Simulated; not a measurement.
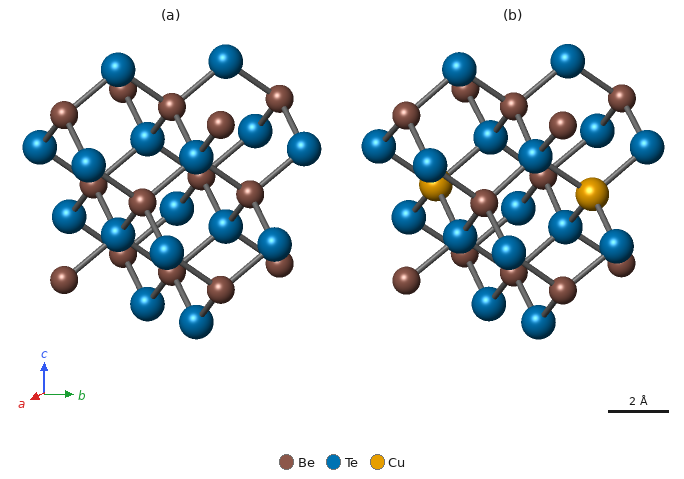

Left: perfect BeTe. Right: the same region with a pair of point defects, after relaxing the atoms in a supercell of 64 sites. The picture is a ball-and-stick view of the atoms within 6.1 Å of one point, seen slightly off an axis.

Theory: DFT, PBEsol, PAW, plane waves. (plane-wave cutoff 420 eV; k-point mesh 1 × 1 × 1; mesh shifted by (0.25, 0.25, 0.25); no spin polarisation) Fermi-Dirac smearing of 0.01 eV. The axes drawn are those of the host's conventional cell.

Question: What kind of defect was made?

Answer: Two beryllium atoms are replaced by copper, the two sites 5.6 Å apart.

The charge state of the cell is 0.

Question: How does the lattice respond?

Answer: One site: in the host the Be atom has 4 Te at 2.43 Å; the Cu atom ends with 4 Te at 2.49 to 2.52 Å. The other site: in the host the Be atom has 4 Te at 2.43 Å; the Cu atom ends with 4 Te at 2.49 to 2.52 Å. Of the host's atoms, a tellurium atom moves furthest from its site, by 0.10 Å.

Cost: the PBEsol relaxation behind this (64 atoms in its input) took 7.4 s of wall time on one NVIDIA GB300 GPU, with 8 threads of Arm Neoverse V2. The machine was shared, so the time is rough. The program was a development build.
